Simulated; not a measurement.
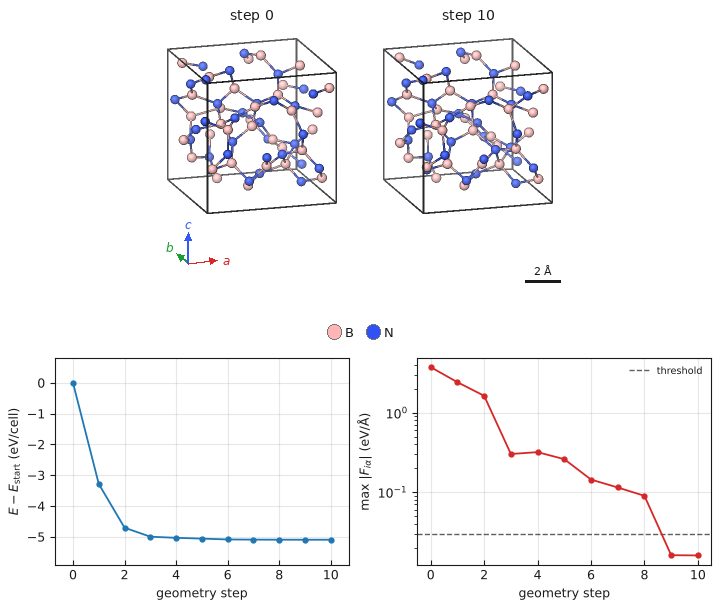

First and last geometry of a relaxation of an amorphous cell of composition B₃₂N₃₂, with the history of the run. A ball-and-stick model of the cell of the calculation (origin shifted), seen slightly off an axis.

Method: DFT, PBEsol, PAW, plane waves. Settings: plane-wave cutoff 420 eV; k-point mesh 1 × 1 × 1; no spin polarisation; atoms relaxed in a fixed cell; force threshold 0.03 eV/Å; at most 80 steps.

Q: Did the run converge, and what did it change?

A: It converged. A B atom moves most: 0.40 Å along [1 −1 −1]. Largest moves by element: B 0.40 Å, N 0.37 Å. The cell stays as it was. Among the contacts that change: B–N 2.522 → 1.778 Å, B–B 2.108 → 2.429 Å, B–N 1.942 → 1.685 Å, B–N 1.527 → 1.693 Å. New near contacts form: B–N (2.52 → 1.78 Å). Bond angles that change, for instance: N–B–N 124.5° → 105.9°, B–N–B 91.4° → 109.3°, N–B–N 133.1° → 147.4°. The energy falls by 5.096 eV per cell of the calculation in 10 geometry steps. The largest force component goes from 3.7 to 0.016 eV/Å. The run took about 9 s of wall time on a shared GPU.

Limits of the set-up: the periodic images lie only 7.9 Å apart, so the values are limited by the cell's size.
